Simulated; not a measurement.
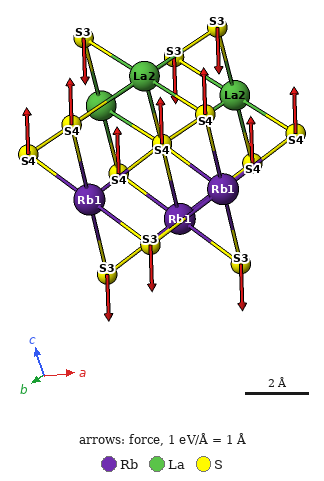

Starting geometry of crystalline RbLaS₂ (a generated structure, set up in R-3m) with the computed forces as red arrows. Style: ball-and-stick. Shown: the atoms within 5.0 Å of the atom that moves most (axes of the cell of the calculation), from a free direction.

The start is a swapped structure.

These are results of DFT, PAW plane waves, PBE, not measurements.

Input
```yaml
crystal:
  lattice:
    - [4.367355, 0.0, 0.0]
    - [-2.183678, 3.782245, 0.0]
    - [-2.183678, 1.260745, 7.225058]
  atoms:
    - { symbol: Rb, position: [0.0, 0.0, 0.0] }
    - { symbol: La, position: [0.5, 0.5, 0.5] }
    - { symbol: S, position: [0.24472, 0.75528, 0.73416] }
    - { symbol: S, position: [0.75528, 0.24472, 0.26584] }
  symmetry: { tolerance: 0.0003 }
kpoints:
  mp_grid: { grid: [6, 6, 6], shift: [0, 0, 0] }
magnetization:
  spin_polarized: false
scf:
  occupations: { method: fermi_dirac }
  lower_state_search: "off"
hamiltonian:
  pseudopotentials: { kind: paw }
  xc: pbe
basis:
  ecutwfc: 420
  fft_grid_basis: typed
relax:
  max_steps: 80
  cell: { p_target: 0.0 }
output:
  forces: true
  stress: true
  eigenvalues: true
  bader: true
  populations: true
  elf: true
  write_potential: true
  volumetric_format: npy
  dos:
    e_range: [-12, 8]
    de: 0.05
    projected: { site_lists: { La: [La], Rb: [Rb], S: [S] } }
  write_density: true
checkpoint:
  read: saved_state
```

Run as
```bash
dft run input.yaml --threads 2 --pin off --max-ram 2560MiB --backend cpu --events-out ev --progress --plain --runs-dir out
```

### What follows when this structure is relaxed?

It isn't relaxed: the largest force vector, on S atoms, is 1.56 eV/Å. The atoms end up moving mostly along the starting forces (cosine between the two patterns 1.00). The largest moves relative to the cell, 0.28 Å, are those of S3 and S4. S4 goes along [1 −1 3]. La and Rb stay in place. The volume changes by +4.4 %, with a = b 4.367 → 4.328 Å (−0.9 %), c 7.652 → 8.077 Å (+5.6 %), α 73.4° → 74.5°, β 106.6° → 105.5°. Near-neighbour distances that change, for instance: Rb1–S3 3.170 → 3.412 Å, La2–S3 3.036 → 2.923 Å. Bond angles that change, for instance: S3–Rb1–S4 92.9° → 101.3°, Rb1–S4–Rb1 87.1° → 78.7°, S3–Rb1–S3 87.1° → 78.7°. The space group stays R-3m (No. 166). After 4 accepted moves (5 points after the start) the energy has fallen by 112 meV per atom. Largest force component: 1.6 eV/Å at the start, 0.0022 eV/Å at the end. The pressure goes from −0.53 to 0.01 GPa. At 1 point the geometry stayed and the basis and grid were re-selected for the new cell (energy shift of less than 0.05 meV per atom at most each time). The run took 51 s on 2 threads of Arm Neoverse N1 (shared host), peak memory 0.45 GiB.
